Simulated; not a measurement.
# Calculations on ThSeO

**1. Relaxation**

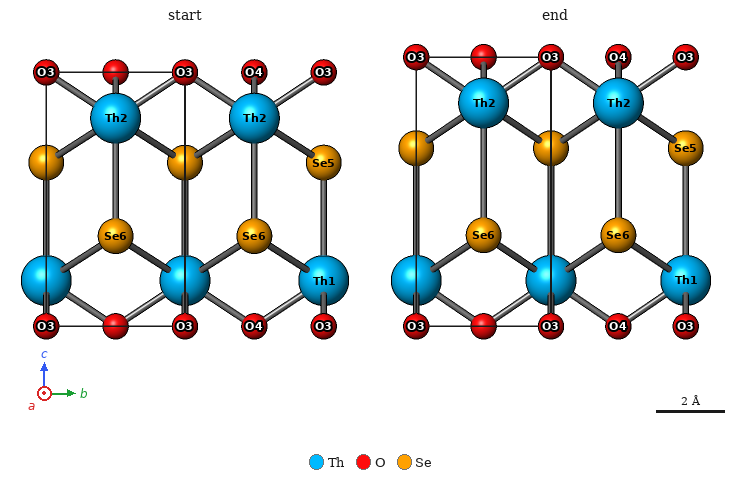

The structure of crystalline ThSeO (built on the PbFCl type) before (left) and after (right) a relaxation, at one scale.

The picture is a ball-and-stick view of the cell of the calculation, repeated 1 × 2 × 1 with one cell outlined, seen along the a axis.

Case: volume × 1.100.

Computed with an electronic-structure code, DFT PBE, scalar-relativistic, plane waves, PAW.

Input file:
```yaml
crystal:
  lattice:
    - [4.1143312007, 0.0, 0.0]
    - [0.0, 4.1143312007, 0.0]
    - [0.0, 0.0, 7.5286090119]
  atoms:
    - { symbol: Th, position: [0.5, 0.0, 0.180290591] }
    - { symbol: Th, position: [0.0, 0.5, 0.819709409] }
    - { symbol: O, position: [0.0, 0.0, 0.0] }
    - { symbol: O, position: [0.5, 0.5, 0.0] }
    - { symbol: Se, position: [0.5, 0.0, 0.6446849487] }
    - { symbol: Se, position: [0.0, 0.5, 0.3553150513] }
basis:
  ecutwfc: 420
  ecutrho_ratio: 4
kpoints:
  mp_grid: { grid: [8, 8, 4] }
hamiltonian:
  xc: pbe
scf:
  occupations: { method: gaussian, width: 0.05 }
output:
  forces: true
  stress: true
  eigenvalues: true
relax:
  f_tol: 0.01
  max_steps: 40
  cell: { stress_tol: 0.1, fix: [volume] }
```

Launched with:
```bash
dft run input.yaml --threads 4 --pin off --max-ram 8192MiB --backend cpu --events-out ev --progress --plain --runs-dir out
```

Q: What changed between the two?

A: The largest moves relative to the cell, 0.13 Å, are those of Se5 and Se6. Se6 goes along −c. By element the largest moves are Se 0.13 Å, Th 0.08 Å. O stays in place. The drawn cell changes at constant volume: a = b 4.114 → 3.996 Å (−2.9 %), c 7.529 → 7.982 Å (+6.0 %). Among the contacts that change: Th1–Se5 3.496 → 3.919 Å, Th1–Se6 3.194 → 3.128 Å, Th1–O3 2.465 → 2.417 Å, Th1–Se5 (another image) 4.032 → 4.062 Å. Bond angles that change, for instance: Th1–Se6–Th1 131.3° → 129.2°. The space group stays P4/nmm (No. 129). Over 6 accepted moves (8 points after the start) the energy falls by 8.5 meV per atom. The largest force component goes from 0.27 to 0.0015 eV/Å. The pressure goes from −8.38 to −3.19 GPa. The SCF was repeated twice at an unchanged geometry on a basis and grid sized afresh for the cell, which shifted the energy by 0.9 meV per atom at most.

**2. Relaxation**

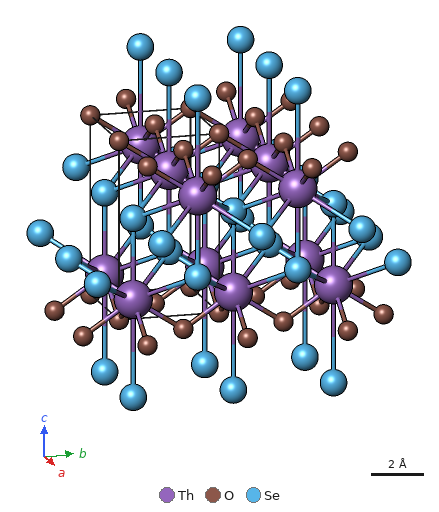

This is the input geometry for a relaxation of crystalline ThSeO (built on the PbFCl type) (coarse preliminary run). Style: ball-and-stick. Shown: the cell of the calculation, repeated 2 × 2 × 1 with one cell outlined, slightly off an axis.

Case: volume 19.194 Å^3/atom.

All numbers below come from DFT PBE, scalar-relativistic, plane waves, PAW.

The input:
```yaml
crystal:
  lattice:
    - [4.0169995227, 0.0, 0.0]
    - [0.0, 4.0169995227, 0.0]
    - [0.0, 0.0, 7.1368897232]
  atoms:
    - { symbol: Th, position: [0.5, 0.0, 0.1852519713] }
    - { symbol: Th, position: [0.0, 0.5, 0.8147480287] }
    - { symbol: O, position: [0.0, 0.0, 0.0] }
    - { symbol: O, position: [0.5, 0.5, 0.0] }
    - { symbol: Se, position: [0.5, 0.0, 0.6383172972] }
    - { symbol: Se, position: [0.0, 0.5, 0.3616827028] }
basis:
  ecutwfc: 420
  ecutrho_ratio: 4
kpoints:
  mp_grid: { grid: [6, 6, 4] }
hamiltonian:
  xc: pbe
scf:
  occupations: { method: gaussian, width: 0.05 }
output:
  forces: true
  stress: true
  eigenvalues: true
relax:
  f_tol: 0.04
  max_steps: 40
  cell: { stress_tol: 0.4, fix: [volume] }
```

Command:
```bash
dft run input.yaml --threads 4 --pin off --max-ram 8192MiB --backend cpu --events-out ev --progress --plain --runs-dir out
```

Question: Where does the relaxation end?

Answer: The largest moves relative to the cell, 0.018 Å, are those of Se5 and Se6. Se6 goes along +c. By element the largest moves are Se 0.018 Å, Th 0.017 Å. O stays in place. The drawn cell changes at constant volume: a = b 4.017 → 4.029 Å (+0.3 %), c 7.137 → 7.094 Å (−0.6 %). Among the contacts that change: Th1–Se5 3.233 → 3.180 Å, Th1–Se5 (another image) 3.903 → 3.914 Å, Th1–O3 2.405 → 2.414 Å, Th1–Se6 3.107 → 3.112 Å. The space group stays P4/nmm (No. 129). After 1 accepted move (3 points after the start) the energy has fallen by 1.6 meV per atom. Largest force component: 0.32 eV/Å at the start, 0.036 eV/Å at the end. Pressure: 1.45 GPa at the start and 0.77 GPa at the end. The line search rejected the trial step at point 1 of the run, counted from 0. At 1 point the geometry stayed and the basis and grid were re-selected for the new cell (energy shift of less than 0.05 meV per atom at most each time). Cost: 13 s on 4 threads of Arm Neoverse V1 (shared host), peak memory 0.54 GiB.

Final geometry:

```
CELL_PARAMETERS angstrom
4.02911 0.00000 0.00000
0.00000 4.02911 0.00000
0.00000 0.00000 7.09405
ATOMIC_POSITIONS crystal
Th 0.50000 0.00000 0.18761
Th 0.00000 0.50000 0.81239
O 0.00000 0.00000 0.00000
O 0.50000 0.50000 0.00000
Se 0.50000 0.00000 0.63582
Se 0.00000 0.50000 0.36418
```

**3. A change**

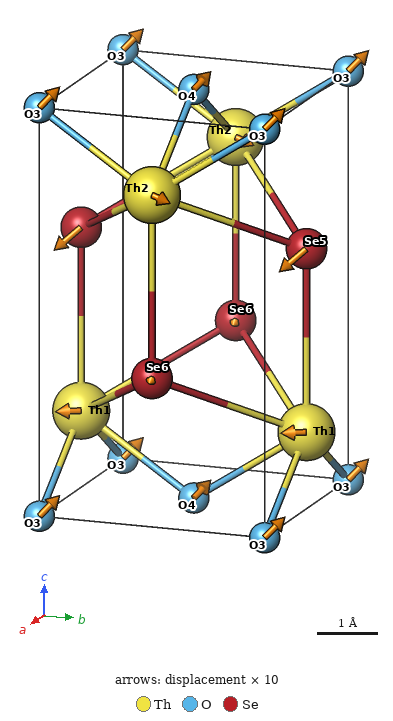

A crystal of ThSeO (built on the PbFCl type). The orange arrows show how the atoms are displaced (without the part that the change of the cell carries along), magnified 10 times. Besides, the cell is strained by +0.9 % along [0 2 1], +0.5 % roughly along [3 1 −1], −2.4 % along [3 −3 2] (volume −0.9 %). The picture is a ball-and-stick view of the cell of the calculation, seen slightly off an axis.

Theory: DFT PBE, scalar-relativistic, plane waves, PAW. Set-up: plane-wave cutoff 420 eV; k-point mesh 8 × 8 × 4; occupations gaussian; smearing width 0.05 eV; no spin polarisation.

How are the atoms displaced, and what does the calculation give?

Answer. Atoms are displaced by up to 0.06 Å (root mean square over those that move 0.05 Å) relative to the cell: O3 0.05 Å along [−3 3 2], Se5 0.06 Å along [1 −2 −1], Th1 0.05 Å along [2 −3 0]. No relaxation follows. It costs 13.8 meV per atom. The pressure goes from −0.1 to 1.3 GPa. The principal stresses (compression positive) are 4.2 GPa roughly along [2 −2 1], −0.1 GPa along [2 0 −1], −0.3 GPa roughly along [1 3 1]. The largest force is 0.49 eV/Å, on O3, along [2 −1 −3]. The forces mostly point back along the displacements (cosine −0.89). Some distances before and after: Se–Th 3.118 → 3.002 to 3.203 Å, O–Th 2.419 → 2.371 to 2.486 Å, Se–Th 3.191 → 3.133 to 3.168 Å, Se–Th 3.916 → 3.898 to 3.933 Å. The space group (tolerance 0.01 Å) goes from P4/nmm (No. 129) to P1 (No. 1).
